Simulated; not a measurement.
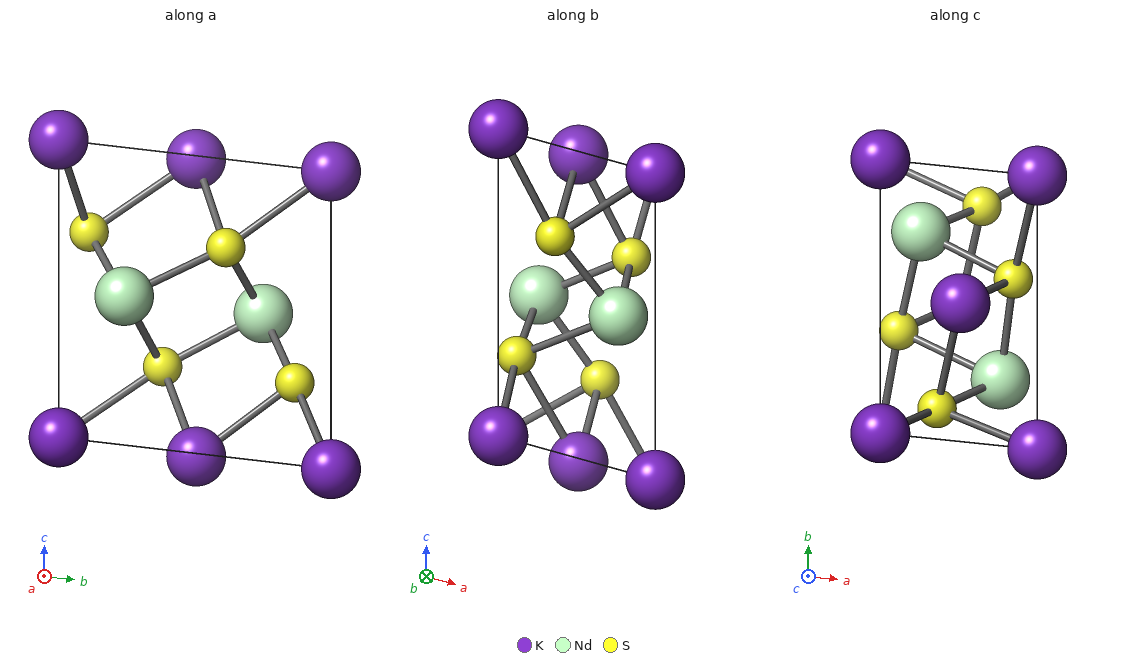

Crystal structure, ball-and-stick style, seen along the a axis, along the b axis and along the c axis. The unit cell is drawn as a box.

The composition is KNdS$_{2}$.

What kind of network do the bonds form?

With all bonds counted the structure is a three-dimensional framework. Leaving out the bonds to K, what remains is NdS2 layers parallel to (001).

Name the symmetric structure of which this is a distorted version.

It is a distorted form of a rhombohedral (trigonal R) structure, space group R-3m (No. 166) within 0.45 Å: α-NaFeO₂ type.

The picture shows a known structure type with the cell strained and the atoms shaken on purpose; the geometry isn't optimised. The program was used for an electronic-structure calculation on it.

At this level of theory the cell isn't at rest (compressed, at 5 GPa), so its distances can differ from those at equilibrium, the more so the softer the solid.

Cost: the run behind this (8 atoms in its input) took 4.8 min on one thread (processor not recorded). The program was a development build.
